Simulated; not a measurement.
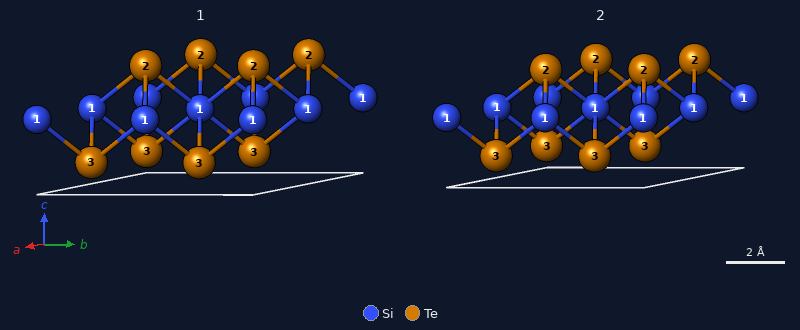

Two geometries of a slab of composition SiTe$_{2}$ (coarse preliminary run), drawn at one scale. One is the start of a relaxation, the other its converged end. Style: ball-and-stick. Shown: the 2 × 2 repeat of the cell, outlined in the plane, without the vacuum, from a free direction.

Theory: DFT PBE+D3(BJ), scalar-relativistic, plane waves, PAW. Settings: plane-wave cutoff 420 eV; k-point mesh 6 × 6 × 1; occupations gaussian; smearing width 0.1 eV; no spin polarisation; cell and atoms relaxed; force threshold 0.05 eV/Å; at most 80 steps.

**Which geometry has the lower energy?**

Structure 1 is the relaxed one. The largest moves relative to the cell and the layer's centre, 0.18 Å, are those of Te2 and Te3. Te2 goes along the normal (+c). Si stays in place. In the plane the drawn cell goes a 6.831 → 7.489 Å (+9.6 %), b 6.831 → 7.489 Å (+9.6 %). Near-neighbour distances that change, for instance: Te2–Te3 3.505 → 3.909 Å, Te2–Te2 3.416 → 3.745 Å, Si1–Te2 2.447 → 2.707 Å. Over 6 accepted moves (8 points after the start) the energy falls by 1.718 eV per cell of the calculation. The largest force component goes from 4.1 to 0.0033 eV/Å. At 2 points the geometry stayed and the basis and grid were re-selected for the new cell (energy shift of 4.0 meV per cell of the calculation at most each time).

A run of the PBE+D3(BJ) cell relaxation behind this (3 atoms in its input) took 32 s of wall time on one thread of Arm Neoverse V2, with a peak memory of 0.52 GiB. Launch command: `dft run input.yaml --threads 1 --pin off --max-ram 2560MiB --backend cpu --events-out ev --progress --plain --runs-dir out`. The host was shared with other jobs. The program was a development build.
